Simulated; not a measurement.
# Nudged elastic band, with input and output: Sr27Ti27O80 (charge +2) (part 3 of 4)

Sr27Ti27O80 (defect cell, 134 atoms in the cell, total charge +2); DFT, PBEsol, PAW, plane waves; cutoff 420 eV, 1×1×1 k-mesh, Fermi–Dirac smearing of 0.01 eV.

**Log, continued**
```
NEB image 3, as the band closes
NEB point 1 about image 3
NEB point 2 about image 3
NEB point 3 about image 3
preconditioner: auto → Resta (q_TF=auto, 2.555 Å⁻¹)  ε∞=5.7  [insulator: Δε(μ)=2.328 eV  Ē_g=12.176 eV  σ=0.010 eV  W_gap=1.00  n_scr=460 (ndim 8)  ℏωp=26.4 eV  f_vac=0.001  D(μ)=0.00/eV (n_scr^D=0)  ε∞_Penn≈5.7]
NEB point 4 about image 3
preconditioner: auto → Resta (q_TF=auto, 2.555 Å⁻¹)  ε∞=5.7  [insulator: Δε(μ)=2.309 eV  Ē_g=12.177 eV  σ=0.010 eV  W_gap=1.00  n_scr=460 (ndim 8)  ℏωp=26.4 eV  f_vac=0.001  D(μ)=0.00/eV (n_scr^D=0)  ε∞_Penn≈5.7]
NEB point 5 about image 3
preconditioner: auto → Resta (q_TF=auto, 2.555 Å⁻¹)  ε∞=5.7  [insulator: Δε(μ)=2.311 eV  Ē_g=12.174 eV  σ=0.010 eV  W_gap=1.00  n_scr=460 (ndim 8)  ℏωp=26.4 eV  f_vac=0.002  D(μ)=0.00/eV (n_scr^D=0)  ε∞_Penn≈5.7]
NEB point 6 about image 3
preconditioner: auto → Resta (q_TF=auto, 2.555 Å⁻¹)  ε∞=5.7  [insulator: Δε(μ)=2.338 eV  Ē_g=12.176 eV  σ=0.010 eV  W_gap=1.00  n_scr=460 (ndim 8)  ℏωp=26.4 eV  f_vac=0.001  D(μ)=0.00/eV (n_scr^D=0)  ε∞_Penn≈5.7]
NEB point 7 about image 3
preconditioner: auto → Resta (q_TF=auto, 2.555 Å⁻¹)  ε∞=5.7  [insulator: Δε(μ)=2.325 eV  Ē_g=12.175 eV  σ=0.010 eV  W_gap=1.00  n_scr=460 (ndim 8)  ℏωp=26.4 eV  f_vac=0.002  D(μ)=0.00/eV (n_scr^D=0)  ε∞_Penn≈5.7]
NEB point 8 about image 3
preconditioner: auto → Resta (q_TF=auto, 2.555 Å⁻¹)  ε∞=5.7  [insulator: Δε(μ)=2.335 eV  Ē_g=12.174 eV  σ=0.010 eV  W_gap=1.00  n_scr=460 (ndim 8)  ℏωp=26.4 eV  f_vac=0.001  D(μ)=0.00/eV (n_scr^D=0)  ε∞_Penn≈5.7]
NEB point 9 about image 3
preconditioner: auto → Resta (q_TF=auto, 2.555 Å⁻¹)  ε∞=5.7  [insulator: Δε(μ)=2.293 eV  Ē_g=12.175 eV  σ=0.010 eV  W_gap=1.00  n_scr=460 (ndim 8)  ℏωp=26.4 eV  f_vac=0.002  D(μ)=0.00/eV (n_scr^D=0)  ε∞_Penn≈5.7]
NEB point 10 about image 3
preconditioner: auto → Resta (q_TF=auto, 2.555 Å⁻¹)  ε∞=5.7  [insulator: Δε(μ)=2.336 eV  Ē_g=12.180 eV  σ=0.010 eV  W_gap=1.00  n_scr=460 (ndim 8)  ℏωp=26.4 eV  f_vac=0.002  D(μ)=0.00/eV (n_scr^D=0)  ε∞_Penn≈5.7]
NEB point 11 about image 3
preconditioner: auto → Resta (q_TF=auto, 2.555 Å⁻¹)  ε∞=5.7  [insulator: Δε(μ)=2.339 eV  Ē_g=12.180 eV  σ=0.010 eV  W_gap=1.00  n_scr=460 (ndim 8)  ℏωp=26.4 eV  f_vac=0.001  D(μ)=0.00/eV (n_scr^D=0)  ε∞_Penn≈5.7]
NEB point 12 about image 3
preconditioner: auto → Resta (q_TF=auto, 2.555 Å⁻¹)  ε∞=5.7  [insulator: Δε(μ)=2.330 eV  Ē_g=12.180 eV  σ=0.010 eV  W_gap=1.00  n_scr=460 (ndim 8)  ℏωp=26.4 eV  f_vac=0.002  D(μ)=0.00/eV (n_scr^D=0)  ε∞_Penn≈5.7]
NEB point 13 about image 3
preconditioner: auto → Resta (q_TF=auto, 2.555 Å⁻¹)  ε∞=5.7  [insulator: Δε(μ)=2.313 eV  Ē_g=12.177 eV  σ=0.010 eV  W_gap=1.00  n_scr=460 (ndim 8)  ℏωp=26.4 eV  f_vac=0.002  D(μ)=0.00/eV (n_scr^D=0)  ε∞_Penn≈5.7]
NEB point 14 about image 3
preconditioner: auto → Resta (q_TF=auto, 2.555 Å⁻¹)  ε∞=5.7  [insulator: Δε(μ)=2.304 eV  Ē_g=12.177 eV  σ=0.010 eV  W_gap=1.00  n_scr=460 (ndim 8)  ℏωp=26.4 eV  f_vac=0.001  D(μ)=0.00/eV (n_scr^D=0)  ε∞_Penn≈5.7]
NEB point 15 about image 3
preconditioner: auto → Resta (q_TF=auto, 2.555 Å⁻¹)  ε∞=5.7  [insulator: Δε(μ)=2.339 eV  Ē_g=12.178 eV  σ=0.010 eV  W_gap=1.00  n_scr=460 (ndim 8)  ℏωp=26.4 eV  f_vac=0.001  D(μ)=0.00/eV (n_scr^D=0)  ε∞_Penn≈5.7]
NEB point 16 about image 3
preconditioner: auto → Resta (q_TF=auto, 2.555 Å⁻¹)  ε∞=5.7  [insulator: Δε(μ)=2.322 eV  Ē_g=12.177 eV  σ=0.010 eV  W_gap=1.00  n_scr=460 (ndim 8)  ℏωp=26.4 eV  f_vac=0.002  D(μ)=0.00/eV (n_scr^D=0)  ε∞_Penn≈5.7]
NEB point 17 about image 3
preconditioner: auto → Resta (q_TF=auto, 2.555 Å⁻¹)  ε∞=5.7  [insulator: Δε(μ)=2.239 eV  Ē_g=12.175 eV  σ=0.010 eV  W_gap=1.00  n_scr=460 (ndim 8)  ℏωp=26.4 eV  f_vac=0.001  D(μ)=0.00/eV (n_scr^D=0)  ε∞_Penn≈5.7]
NEB point 18 about image 3
preconditioner: auto → Resta (q_TF=auto, 2.555 Å⁻¹)  ε∞=5.7  [insulator: Δε(μ)=2.319 eV  Ē_g=12.175 eV  σ=0.010 eV  W_gap=1.00  n_scr=460 (ndim 8)  ℏωp=26.4 eV  f_vac=0.001  D(μ)=0.00/eV (n_scr^D=0)  ε∞_Penn≈5.7]
NEB point 19 about image 3
preconditioner: auto → Resta (q_TF=auto, 2.555 Å⁻¹)  ε∞=5.7  [insulator: Δε(μ)=2.265 eV  Ē_g=12.181 eV  σ=0.010 eV  W_gap=1.00  n_scr=460 (ndim 8)  ℏωp=26.4 eV  f_vac=0.002  D(μ)=0.00/eV (n_scr^D=0)  ε∞_Penn≈5.7]
NEB point 20 about image 3
preconditioner: auto → Resta (q_TF=auto, 2.555 Å⁻¹)  ε∞=5.7  [insulator: Δε(μ)=2.349 eV  Ē_g=12.177 eV  σ=0.010 eV  W_gap=1.00  n_scr=460 (ndim 8)  ℏωp=26.4 eV  f_vac=0.001  D(μ)=0.00/eV (n_scr^D=0)  ε∞_Penn≈5.7]
NEB point between images 0 and 1
preconditioner: auto → Resta (q_TF=auto, 2.555 Å⁻¹)  ε∞=5.7  [insulator: Δε(μ)=2.331 eV  Ē_g=12.180 eV  σ=0.010 eV  W_gap=1.00  n_scr=460 (ndim 8)  ℏωp=26.4 eV  f_vac=0.002  D(μ)=0.00/eV (n_scr^D=0)  ε∞_Penn≈5.7]
NEB point between images 1 and 2
preconditioner: auto → Resta (q_TF=auto, 2.555 Å⁻¹)  ε∞=5.7  [insulator: Δε(μ)=2.325 eV  Ē_g=12.178 eV  σ=0.010 eV  W_gap=1.00  n_scr=460 (ndim 8)  ℏωp=26.4 eV  f_vac=0.002  D(μ)=0.00/eV (n_scr^D=0)  ε∞_Penn≈5.7]
NEB point between images 2 and 3
preconditioner: auto → Resta (q_TF=auto, 2.555 Å⁻¹)  ε∞=5.7  [insulator: Δε(μ)=2.337 eV  Ē_g=12.178 eV  σ=0.010 eV  W_gap=1.00  n_scr=460 (ndim 8)  ℏωp=26.4 eV  f_vac=0.001  D(μ)=0.00/eV (n_scr^D=0)  ε∞_Penn≈5.7]
NEB point between images 3 and 4
preconditioner: auto → Resta (q_TF=auto, 2.555 Å⁻¹)  ε∞=5.7  [insulator: Δε(μ)=2.345 eV  Ē_g=12.177 eV  σ=0.010 eV  W_gap=1.00  n_scr=460 (ndim 8)  ℏωp=26.4 eV  f_vac=0.001  D(μ)=0.00/eV (n_scr^D=0)  ε∞_Penn≈5.7]
NEB point between images 4 and 5
SCF iter   1: F=—  HF=-206206.571661 eV  |F-HF|=—  |Δ(HF+E_count)|=         —  Δρ=3.28e-3  dr2=1.26e-1  ethr=1.14e-5  ⟨swp⟩=11.0  Hψ=2886  notcnv=0
preconditioner: auto → Resta (q_TF=auto, 2.555 Å⁻¹)  ε∞=5.7  [insulator: Δε(μ)=2.341 eV  Ē_g=12.177 eV  σ=0.010 eV  W_gap=1.00  n_scr=460 (ndim 8)  ℏωp=26.4 eV  f_vac=0.002  D(μ)=0.00/eV (n_scr^D=0)  ε∞_Penn≈5.7]
SCF iter   2: F=—  HF=-206206.560277 eV  |F-HF|=—  |Δ(HF+E_count)|=   1.14e-2  Δρ=1.83e-3  dr2=4.47e-2  ethr=1.14e-5  ⟨swp⟩=4.0  Hψ=842  notcnv=0
SCF iter   3: F=—  HF=-206206.555405 eV  |F-HF|=—  |Δ(HF+E_count)|=   4.87e-3  Δρ=2.41e-4  dr2=1.26e-3  ethr=4.17e-6  ⟨swp⟩=7.0  Hψ=1419  notcnv=0
SCF iter   4: F=—  HF=-206206.552488 eV  |F-HF|=—  |Δ(HF+E_count)|=   2.92e-3  Δρ=8.57e-5  dr2=1.29e-4  ethr=1.17e-7  ⟨swp⟩=2.0  Hψ=1180  notcnv=0
SCF iter   5: F=—  HF=-206206.553382 eV  |F-HF|=—  |Δ(HF+E_count)|=   8.94e-4  Δρ=2.16e-5  dr2=9.86e-6  ethr=1.21e-8  ⟨swp⟩=2.0  Hψ=1180  notcnv=0
SCF iter   6: F=—  HF=-206206.553163 eV  |F-HF|=—  |Δ(HF+E_count)|=   2.20e-4  Δρ=1.43e-5  dr2=2.00e-6  ethr=9.20e-10  ⟨swp⟩=2.0  Hψ=1206  notcnv=0
SCF iter   7: F=—  HF=-206206.553163 eV  |F-HF|=—  |Δ(HF+E_count)|=   2.53e-7  Δρ=3.77e-6  dr2=2.32e-7  ethr=1.86e-10  ⟨swp⟩=2.0  Hψ=1203  notcnv=0
SCF iter   8: F=-206206.553163 eV  HF=-206206.553163 eV  |F-HF|=7.71e-9  |Δ(HF+E_count)|=   5.67e-8  Δρ=1.48e-6  dr2=2.31e-8  ethr=9.33e-12  ⟨swp⟩=4.0  Hψ=1958  notcnv=0
SCF 105 converged in 8 iterations: F = -206206.553163 eV  dr2 = 2.31e-8
  greatest PAW one-centre occupation: 0.999 electrons in one spin orbital (limit 2), on the Ti atom at site 27 (counted from 0), in its partial waves of l = 0
NEB point between images 5 and 6
iter 1 solved again at ethr=7.59e-6 eV; its pass at ethr=3.10e-3 eV (dr2=8.14e-2 eV) is discarded
SCF iter   1: F=—  HF=-206206.721308 eV  |F-HF|=—  |Δ(HF+E_count)|=         —  Δρ=2.89e-3  dr2=8.37e-2  ethr=7.59e-6  ⟨swp⟩=11.0  Hψ=2908  notcnv=0  defer=2
preconditioner: auto → Resta (q_TF=auto, 2.555 Å⁻¹)  ε∞=5.7  [insulator: Δε(μ)=2.323 eV  Ē_g=12.176 eV  σ=0.010 eV  W_gap=1.00  n_scr=460 (ndim 8)  ℏωp=26.4 eV  f_vac=0.002  D(μ)=0.00/eV (n_scr^D=0)  ε∞_Penn≈5.7]
SCF iter   2: F=—  HF=-206206.715591 eV  |F-HF|=—  |Δ(HF+E_count)|=   5.72e-3  Δρ=1.63e-3  dr2=3.00e-2  ethr=7.59e-6  ⟨swp⟩=7.0  Hψ=809  notcnv=0
SCF iter   3: F=—  HF=-206206.711457 eV  |F-HF|=—  |Δ(HF+E_count)|=   4.13e-3  Δρ=1.95e-4  dr2=6.63e-4  ethr=2.79e-6  ⟨swp⟩=4.0  Hψ=2106  notcnv=0
SCF iter   4: F=—  HF=-206206.711548 eV  |F-HF|=—  |Δ(HF+E_count)|=   9.12e-5  Δρ=6.25e-5  dr2=5.81e-5  ethr=6.19e-8  ⟨swp⟩=2.0  Hψ=1056  notcnv=0
SCF iter   5: F=—  HF=-206206.712132 eV  |F-HF|=—  |Δ(HF+E_count)|=   5.83e-4  Δρ=1.89e-5  dr2=5.08e-6  ethr=5.42e-9  ⟨swp⟩=2.0  Hψ=1206  notcnv=0
SCF iter   6: F=—  HF=-206206.712133 eV  |F-HF|=—  |Δ(HF+E_count)|=   1.60e-6  Δρ=5.20e-6  dr2=3.91e-7  ethr=4.74e-10  ⟨swp⟩=2.0  Hψ=1071  notcnv=0
SCF iter   7: F=-206206.712133 eV  HF=-206206.712133 eV  |F-HF|=5.53e-9  |Δ(HF+E_count)|=   5.76e-8  Δρ=1.81e-6  dr2=5.02e-8  ethr=9.33e-12  ⟨swp⟩=4.0  Hψ=2065  notcnv=0
SCF 106 converged in 7 iterations: F = -206206.712133 eV  dr2 = 5.02e-8
NEB iter  16: max|band force component| = 5.887e-2 eV/Å  barrier→ = 0.4167 eV  barrier← = 0.4169 eV  CI = image 3  CI's point: of a kind that is not told: the force calls were inconclusive, a negative curvature could not be distinguished from the path's own, the only one lies far off the path, or fixed occupations may fill a level only in part  Δτ_max = 0.0000 Å  (240 SCF iters)
```

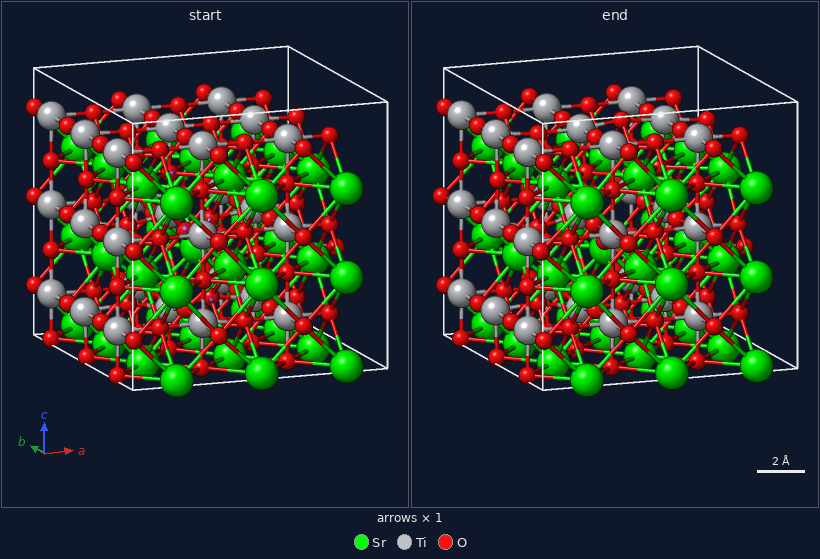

**Figure 1.** Before (left) and after (right) the relaxation, at one scale (ball-and-stick view of the cell of the calculation (origin shifted), seen slightly off an axis). The pink arrows give the displacements, at true length. The atom that moves furthest is O103 (1.18 Å). Largest moves by element: O 1.18 Å, Ti 0.14 Å, Sr 0.09 Å. The cell stays as it was. Among the contacts that change: Ti50–O103 2.035 → 3.112 Å, Sr27–O103 2.979 → 3.864 Å, Sr24–O103 2.991 → 3.860 Å, Sr23–O121 2.652 → 2.973 Å. Near contacts open: Sr24–O103 (2.99 → 3.86 Å), Sr27–O103 (2.98 → 3.86 Å), Ti50–O103 (2.03 → 3.11 Å). Among the angles that change: O94–Ti41–O103 158.8° → 122.4°, O68–Ti41–O103 100.9° → 123.5°, Sr23–O103–Ti41 99.5° → 121.2°. (Atoms are counted from 1 in the order of the input.)

```
SCF converged after 6 iterations
Free energy (F): -206206.318197 eV
Harris-Foulkes:  -206206.318197 eV  (|F-HF|=6.43e-9)
Internal energy: -206206.318197 eV  (E = F + TS)
E sigma→0 (E₀):  -206206.318197 eV
Fermi energy:    10.972442 eV
--- Per-component energies (eV) ---
  E_band       = -5546.590153
  E_kinetic    = 28045.026326
  E_local      = -64187.188155  (includes V_loc(G=0)·N_el)
  E_nonlocal   = 9441.584061
  E_hartree    = 22431.627250
  E_xc         = -13165.620267
  E_vxc        = -15244.891134  (∫ρ·V_xc dr)
  E_paw        = -111119.104994  (= ΣΔE_a)
  E_vpaw       = -8464.575019  (= ΣTr[D̂ρ^β])
  E_aug_tail   = 0.199857  (compensation charges beyond the density's cutoff)
  E_ewald      = -77663.056064
  E_core_change = 10.213789  (= ΣΔE_core)
  E_smearing   = -0.000000  (= −TS)
  E_closure    = 0.000000  (closes the sum)
  E_deformation_potential = 41.523367  (in the stress; not in F)
  Σ components = -206206.318197   (vs F -206206.318197, Δ=0.00e0)
--- Forces (eV/Å), atoms counted from 1 ---
  atom   1  Sr    -0.00006548     0.00000040    -0.00164309
  atom   2  Sr    -0.00074769    -0.00071828     0.00004792
  atom   3  Sr    -0.00268386     0.00062416    -0.00070311
  atom   4  Sr    -0.00118394    -0.00169208    -0.00049124
  atom   5  Sr    -0.00001852    -0.00100458     0.00136312
  atom   6  Sr     0.00068829    -0.00178940    -0.00179862
  atom   7  Sr    -0.00006149    -0.00070788    -0.00129695
  atom   8  Sr     0.00048926    -0.00104532     0.00128526
  atom   9  Sr     0.00134884    -0.00091673    -0.00094592
  atom  10  Sr    -0.00088356    -0.00012279    -0.00167859
  atom  11  Sr     0.00053378    -0.00068405    -0.00280506
  atom  12  Sr     0.00006892    -0.00023132    -0.00295338
  atom  13  Sr     0.00038612    -0.00176570    -0.00347555
  atom  14  Sr     0.00093036    -0.00284248    -0.00222724
  atom  15  Sr    -0.00179434    -0.00176719    -0.00017547
  atom  16  Sr    -0.00048791    -0.00069358    -0.00395528
  atom  17  Sr     0.00018731     0.00104003    -0.00215976
  atom  18  Sr    -0.00189008    -0.00027843     0.00037714
  atom  19  Sr     0.00198850    -0.00089902    -0.00325716
  atom  20  Sr    -0.00021439    -0.00134637    -0.00154785
  atom  21  Sr     0.00091809    -0.00044402    -0.00344650
  atom  22  Sr    -0.00001517    -0.00135754    -0.00251261
  atom  23  Sr     0.00048348    -0.00062513    -0.00260506
  atom  24  Sr     0.00028356    -0.00430526    -0.00241872
  atom  25  Sr    -0.00002684    -0.00085022    -0.00290716
  atom  26  Sr     0.00105826    -0.00069437    -0.00259777
  atom  27  Sr     0.00057253     0.00194197    -0.00163523
  atom  28  Ti     0.00322529    -0.00454419    -0.00667779
  atom  29  Ti    -0.00489474    -0.00272439    -0.00274582
  atom  30  Ti    -0.00148458    -0.00135755    -0.00342839
  atom  31  Ti     0.00392794    -0.00280479    -0.00624876
  atom  32  Ti    -0.00127826    -0.00328408    -0.00381246
  atom  33  Ti    -0.00306286     0.00079055    -0.00084051
  atom  34  Ti     0.00385107    -0.00350400    -0.00538712
  atom  35  Ti    -0.00282499    -0.00547510    -0.00343273
  atom  36  Ti     0.00042107    -0.00486811    -0.00323123
  atom  37  Ti     0.00081377    -0.00227473    -0.01348346
  atom  38  Ti    -0.00445405    -0.00710053    -0.01500322
  atom  39  Ti     0.00257913    -0.00643998    -0.01746702
  atom  40  Ti     0.00068731    -0.00294413    -0.00749835
  atom  41  Ti     0.00311212    -0.00473998    -0.00654556
  atom  42  Ti    -0.00083642    -0.00467778    -0.00629374
  atom  43  Ti     0.00404514    -0.00294628    -0.01169458
  atom  44  Ti    -0.00280374    -0.00035070    -0.01687862
  atom  45  Ti     0.00342216    -0.00578396    -0.01690712
  atom  46  Ti     0.00060550    -0.00533019    -0.00607728
  atom  47  Ti    -0.00466876    -0.00270406    -0.00175217
  atom  48  Ti     0.00168064    -0.00513403    -0.00669565
  atom  49  Ti    -0.00253436    -0.00458884     0.00170257
  atom  50  Ti     0.00387839    -0.00219542    -0.00282325
  atom  51  Ti     0.00430686    -0.00229435    -0.00511714
  atom  52  Ti     0.00044137    -0.00140813    -0.00493024
  atom  53  Ti    -0.00494099    -0.00008250    -0.00451268
  atom  54  Ti     0.00108025    -0.00183847    -0.00598377
  atom  55  O      0.00044043     0.00093275     0.00404590
  atom  56  O     -0.00082574     0.00116990     0.00352463
  atom  57  O      0.00133547     0.00040915    -0.00058438
  atom  58  O      0.00200646     0.00035510     0.00268731
  atom  59  O     -0.00488629     0.00066172     0.00071720
  atom  60  O     -0.00020006     0.00082496     0.00231570
  atom  61  O      0.00009923     0.00175669     0.00384010
  atom  62  O     -0.00076867     0.00220917     0.00269646
  atom  63  O      0.00037338     0.00175593    -0.00053574
  atom  64  O     -0.00143698     0.00408640     0.00850205
  atom  65  O      0.00071839    -0.00118693     0.00639143
  atom  66  O      0.00125018     0.00278772     0.01062121
  atom  67  O     -0.00328104     0.00078322     0.00857050
  atom  68  O      0.00152152     0.00213677    -0.00282194
  atom  69  O     -0.00182655    -0.00057744     0.00823963
  atom  70  O     -0.00040701     0.00326234     0.00650108
  atom  71  O      0.00085811     0.00048845     0.01054414
  atom  72  O      0.00086601     0.00025609     0.00522591
  atom  73  O     -0.00013210     0.00202636     0.00181536
  atom  74  O     -0.00009575     0.00107984     0.00084087
  atom  75  O      0.00089709     0.00162392     0.00289363
  atom  76  O      0.00017778     0.00131425    -0.00553517
  atom  77  O     -0.00363398     0.00070968     0.00475248
  atom  78  O      0.00069364     0.00187906     0.00460118
  atom  79  O     -0.00010766     0.00010076     0.00263523
  atom  80  O     -0.00008116     0.00099617     0.00083868
  atom  81  O     -0.00046406     0.00085316     0.00028118
  atom  82  O      0.00435438     0.00220968     0.00204900
  atom  83  O      0.00075643     0.00139046     0.00077444
  atom  84  O     -0.00167866     0.00133227    -0.00085171
  atom  85  O     -0.00226380     0.00077568     0.00415625
  atom  86  O     -0.00082141     0.00002201     0.00045955
  atom  87  O     -0.00063000     0.00163293     0.00019604
  atom  88  O      0.00387143    -0.00043343     0.00210994
  atom  89  O      0.00001073     0.00122399     0.00090329
  atom  90  O     -0.00019181     0.00102354     0.00474070
  atom  91  O      0.00021113     0.00240243     0.00172601
  atom  92  O      0.00276740     0.00013926     0.00377248
  atom  93  O      0.00066680     0.00145522     0.00473741
  atom  94  O      0.00349969     0.00151717     0.00164648
  atom  95  O     -0.00060412     0.00080865    -0.00018083
  atom  96  O     -0.00033296     0.00111904     0.00393891
  atom  97  O     -0.00021752     0.00033966     0.00253750
  atom  98  O      0.00216619     0.00246677     0.00334932
  atom  99  O     -0.00148841     0.00199483     0.00437249
  atom 100  O      0.00435993    -0.00055549     0.00330174
  atom 101  O     -0.00510319     0.00176253     0.00475185
  atom 102  O     -0.00016331     0.00117142     0.00014627
  atom 103  O     -0.00597734     0.00195325     0.00576944
  atom 104  O      0.00153329     0.00050971     0.00676592
  atom 105  O     -0.00334191     0.00070411     0.00428227
  atom 106  O      0.00333185     0.00253046     0.00394231
  atom 107  O     -0.00519696     0.00172539     0.00411475
  atom 108  O     -0.00012879     0.00070379     0.00316521
  atom 109  O      0.00099132     0.00135692     0.00060862
  atom 110  O     -0.00121233    -0.00087855     0.00162710
  atom 111  O     -0.00171761     0.00601579     0.00175833
  atom 112  O      0.00246815     0.00289080     0.00161592
  atom 113  O      0.00119470     0.00550723     0.00035934
  atom 114  O     -0.00178487    -0.00054234     0.00178077
  atom 115  O      0.00208881     0.00210867     0.00092535
  atom 116  O      0.00056439    -0.00145408     0.00110022
  atom 117  O     -0.00035323     0.00119457     0.00033590
  atom 118  O      0.00019441     0.00170452     0.00945469
  atom 119  O     -0.00007334     0.00247967     0.00667908
```

Time and hardware: the PBEsol path search behind this (134 atoms in its input) took 1.8 min on one NVIDIA GB300 GPU, with 32 threads of Arm Neoverse V2. The command was `dft run in.yaml --threads 32 --pin off --max-ram 171000MiB --runs-dir r --events-out ev --progress --plain --backend cuda --devices 0,`. The host was shared with other jobs. The program was a development build.
